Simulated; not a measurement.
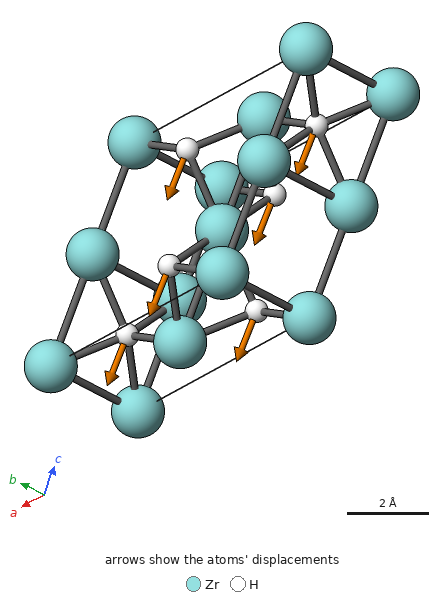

One vibrational mode of crystalline ZrH (a generated structure) at the zone centre. The orange arrows are the displacements of the atoms (eigenvector over the root of the mass), of arbitrary overall length and sign. A ball-and-stick model of the conventional cell (2 times the calculation's cell), seen from a free direction. Lengths and directions refer to the drawn axes.

Level of theory: DFT PBE, scalar-relativistic, plane waves, PAW.

Input
```yaml
crystal:
  lattice:
    - [3.067199633, -1.521601031, -0.003954507]
    - [3.067199633, 1.521601031, -0.003954507]
    - [-2.9880182337, 0.0, 5.2582372531]
  atoms:
    - { symbol: Zr, position: [0.0, 0.0, 0.5] }
    - { symbol: Zr, position: [0.0, 0.0, 0.0] }
    - { symbol: H, position: [0.5938386694, 0.5938386694, 0.7989770052] }
    - { symbol: H, position: [0.4061613306, 0.4061613306, 0.2010229948] }
basis:
  ecutwfc: 420
kpoints:
  mp_grid: { grid: [18, 18, 10] }
hamiltonian:
  xc: pbe
scf:
  occupations: { method: fermi_dirac, width: 0.15 }
output:
  eigenvalues: true
phonons:
  method: dfpt
  eigenvectors: true
```

Run as
```bash
dft run input.yaml --threads 1 --pin off --max-ram 2560MiB --backend cpu --events-out ev --progress --plain --runs-dir out
```

The frequencies depend somewhat on the k-mesh and the smearing.

Describe the mode and give its frequency.

Answer. This is the B_u mode at 118.7 meV, optical level 6 of 9, counted from below, infrared-active by symmetry. The Zr (2c) and Zr (2a) atoms hardly move; the H sublattice moves as a whole against them, along c; the kinetic energy is shared as H 99 %, Zr 1 %. In this calculation the crystal has no gap, so free carriers would screen its infrared response.

Timing: the PBE phonon run behind this took 17 min of wall time on one thread of Arm Neoverse V2, with a peak memory of 1.9 GiB. The host was shared, and the program was a development build.
